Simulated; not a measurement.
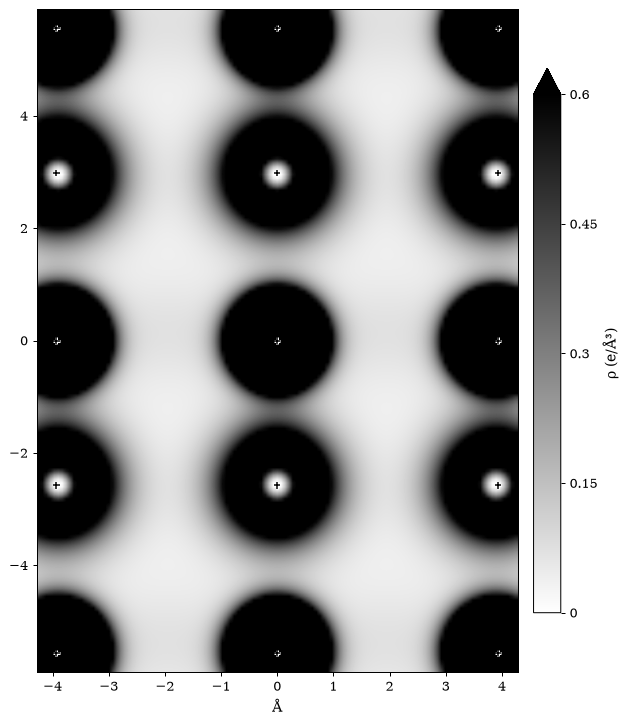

The valence electron density on a plane through atoms (crosses mark nuclei in the plane).

Method: DFT r2SCAN, scalar-relativistic, plane waves, PAW.

Candidates:
A. ZrGeSe, a = 3.72 Å, b = 3.72 Å, c = 8.38 Å, α = 90.00°, β = 90.00°, γ = 90.00°. Space group P4/nmm; started from the PbFCl prototype.
B. YbS, a = 3.93 Å, b = 3.93 Å, c = 5.56 Å, α = 90.00°, β = 90.00°, γ = 90.00°. Space group I4mm; started from the rocksalt prototype; changed on purpose from its base cell (atom 2 (S) moved 0.2 A along x); not relaxed (largest force 1.1 eV/Å); computed without spin polarisation; no Hubbard U on the f states and no spin–orbit coupling.

Q: Which system is this?

A: Candidate B: YbS on the (100) plane of the conventional cell, which holds Yb and S. Yb–S (2.58 Å): ρ is about 0.37 e/Å³ halfway. Yb–S (2.98 Å): ρ at the midpoint is about 0.17 e/Å³.

Timing: of two timed runs behind this (r2SCAN single point; inputs of 2 to 6 atoms), the shorter took 6.7 s of wall time and the longer 42 s, on 4 threads of Arm Neoverse V2. The hosts were shared, so the times are rough. The program was a development build.
